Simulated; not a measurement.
System: YCuS₂, space group R-3m (No. 166), 4 atoms in the primitive cell, relaxed with r2SCAN.

```xyz
4
Lattice="1.9482 1.1248 5.7851 -1.9482 1.1248 5.7851 0.0000 -2.2496 5.7851" Properties=species:S:1:pos:R:3 pbc="T T T"
Cu    1.9482    1.1248    5.7851
Y     0.0000    0.0000    8.6777
S     0.0000    0.0000    4.4370
S     0.0000    0.0000   12.9183
```

PBE, built-in PAW set, no spin polarisation, no spin-orbit coupling, 8×8×8 k mesh, 420 eV cutoff, Fermi-Dirac smearing of 0.02 eV.

What will the density of states look like?

There is a gap; over the k points computed it is 1.21 eV (indirect; the smallest direct gap on the k mesh is 1.58 eV). Within the window shown, the tallest peak of the filled states lies 1.3 eV under the valence-band top, at about 8.9 states per eV and cell.

LDA, GGA and most meta-GGA functionals understate gaps. The cell was built by a generator and needn't be a form met in nature.

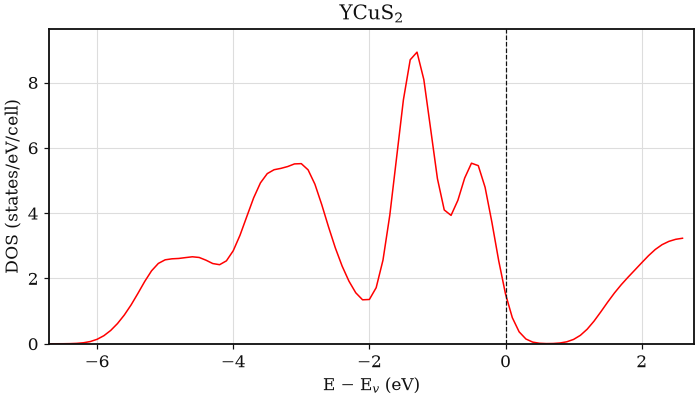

Density of states. Energies are counted from the top of the valence band. The DOS curve is built from the levels of the k mesh with Gaussians 0.55 eV wide, which also blur the band edges; ripples of that width can come from the mesh.

Run time: the PBE band structure behind this (4 atoms in its input) needed 6.1 s of wall time on 2 threads of Arm Neoverse V1. Launch command: `dft run input.yaml --threads 2 --pin off --max-ram 2211MiB --backend cpu --events-out ev --progress --plain --runs-dir out`. The host was shared, so the time is rough. The program was a development build.
